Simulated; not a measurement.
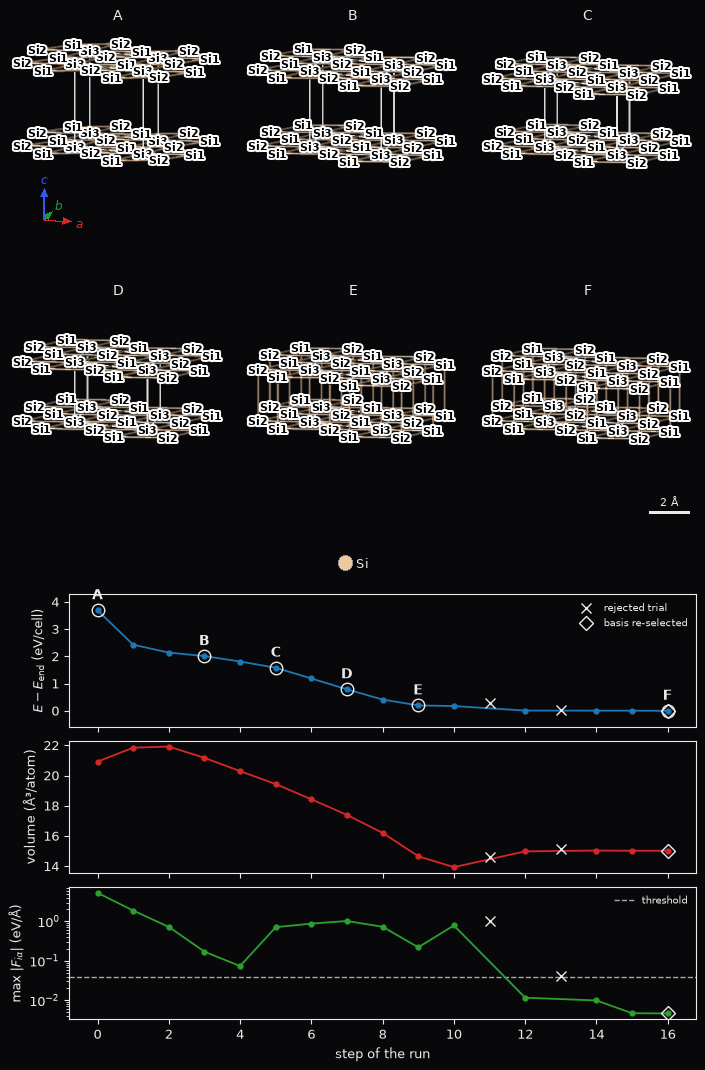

Frames of a relaxation of crystalline Si (a generated structure, set up in Cmmm) (coarse preliminary run), marked on the history of the run. A ball-and-stick model of the cell of the calculation, seen slightly off an axis.

The calculation used an electronic-structure code, DFT PBE, scalar-relativistic, plane waves, PAW. Settings: plane-wave cutoff 420 eV; k-point mesh 4 × 4 × 4; occupations gaussian; smearing width 0.1 eV; no spin polarisation; cell and atoms relaxed; force threshold 0.04 eV/Å; at most 70 steps.

Describe the path.

The largest moves relative to the cell, 0.23 Å, are those of Si1 and Si2. Si1 goes along [−1 1 0]. The drawn cell changes as follows: a = b 3.995 → 4.537 Å (+13.6 %), c 4.195 → 2.527 Å (−39.8 %), γ 110.3° → 120.0°; the volume changes by −28.2 %. Some distances before and after: Si1–Si1 4.195 → 2.527 Å, Si1–Si3 1.994 → 2.618 Å, Si1–Si2 2.389 → 2.620 Å, Si1–Si2 (another image) 2.570 → 2.621 Å. Among the angles between lasting bonds that change: Si2–Si1–Si2 145.5° → 120.1°, Si2–Si1–Si2 107.3° → 120.0°, Si2–Si1–Si3 72.7° → 60.0°. The space group (tolerance 0.01 Å) goes from Cmmm (No. 65) to P6/mmm (No. 191). After 13 accepted moves (16 points after the start) the energy has fallen by 3.691 eV per cell of the calculation. Largest force component: 5.3 eV/Å at the start, 0.0047 eV/Å at the end. Pressure: 19.35 GPa at the start and 0.07 GPa at the end. The line search rejected the trial steps at points 11, 13 of the run, counted from 0. The SCF was repeated once at an unchanged geometry on a basis and grid sized afresh for the cell, which shifted the energy by 5.6 meV per cell of the calculation at most. Energy changes below include the shifts from bases selected anew. From step 0 to 3: Si atoms move most (0.19 Å), volume +1.2 %, energy −1.681 eV per cell of the calculation. From step 3 to 5: Si atoms move most (0.07 Å), volume −8.2 %, energy −0.428 eV per cell of the calculation. From step 5 to 7: Si atoms move most (0.02 Å), volume −10.5 %, energy −0.793 eV per cell of the calculation. From step 7 to 9: Si atoms move most (0.05 Å), volume −15.7 %, energy −0.590 eV per cell of the calculation. From step 9 to 16: Si atoms move most (0.02 Å), volume +2.5 %, energy −0.198 eV per cell of the calculation.

Limits of the set-up: the k-point mesh may be coarse for a cell with partly filled bands.

Cost: the PBE cell relaxation behind this (3 atoms in its input) took 21 s of wall time on one thread of Arm Neoverse V1, with a peak memory of 0.29 GiB. Launch command: `dft run input.yaml --threads 1 --pin off --max-ram 2560MiB --backend cpu --events-out ev --progress --plain --runs-dir out`. The host was shared, so the time is rough. The program was a development build.
